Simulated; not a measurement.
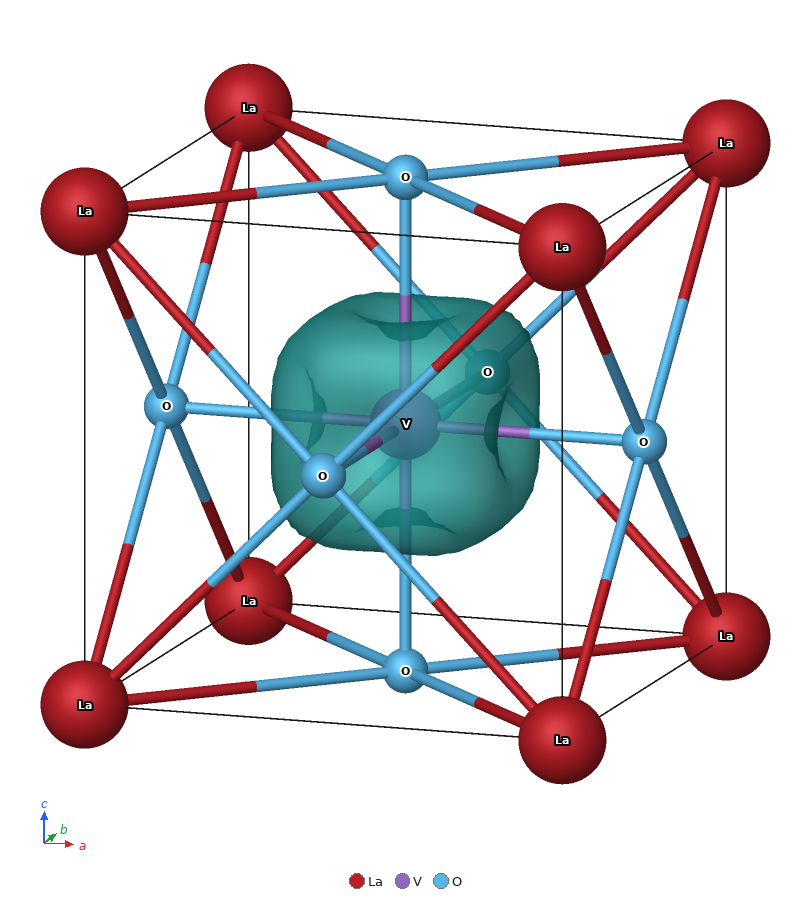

LaVO3. Isosurface of the spin density (up minus down) at +0.06 e/Å³ (teal), seen slightly off an axis. Sticks mark near contacts.

Space group Pm-3m; a generated structure, not necessarily the stable one; built by placing these elements on a known structure type; the SCF solution may not be the lowest one; spin-polarised.

These are results of DFT PBE, scalar-relativistic, plane waves, PAW, not measurements.

The density is the valence pseudo-density of a PAW calculation; it isn't the true density close to the nuclei.

Q: Describe the spin distribution.

A: The largest spin moments sit on V: +1.3 μB in one cell of 5 atoms, with smaller moments on other sites: La (up to +0.09 μB): parallel main moments, as the calculation's own cell holds one site of this kind. The cell of the calculation (5 atoms) carries 1.9 μB of net spin moment.

The PBE cell relaxation behind this (5 atoms in its input) took 17 s of wall time on 8 threads of Arm Neoverse V2, with a peak memory of 0.67 GiB. The host was shared with other jobs. The program was a development build.
